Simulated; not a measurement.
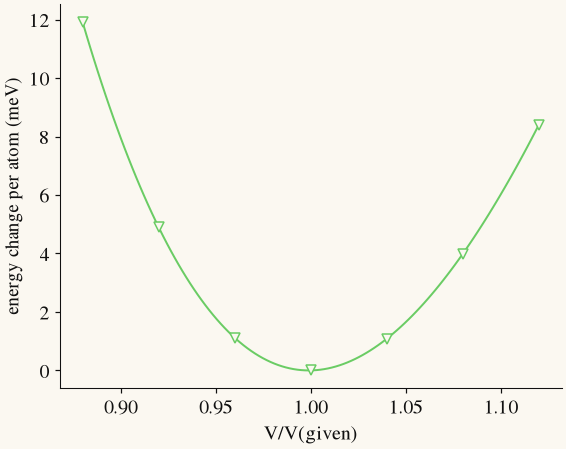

The figure shows the energy change per atom against V/V(given).

Calculation: plane-wave DFT, scalar-relativistic PAW made under PBE with cores redone for the functional, no dispersion; the given relaxed cell is scaled uniformly, energy at zero smearing counts from the unscaled cell, pressure at the given Fermi-Dirac smearing is positive in compression. Level: PBE, no spin polarisation.

For which of these solids was it computed?
A. Se, P6_3/mmc (No. 194), 22.3 Å³/atom
B. K, Pm-3m (No. 221), 79.3 Å³/atom
C. Cr, Im-3m (No. 229), 11.6 Å³/atom

B, K: energy change per atom from 0.00 meV to 11.92 meV, V0 79.2 Å³/atom, B0 2.78 GPa. The others give: Se, energy change per atom from 0.00 meV to 80.02 meV, V0 22.27 Å³/atom, B0 66.8 GPa; Cr, energy change per atom from 0 meV to 165 meV, V0 11.55 Å³/atom, B0 258 GPa.

For Cr, limits of the calculation: held non-magnetic: a magnetic state may lie lower.

Timing: 21 timed runs behind this (PBE equation of state) took 4 to 15 s of wall time each (median 6.2 s), on one thread (processor not recorded). The program was a development build.
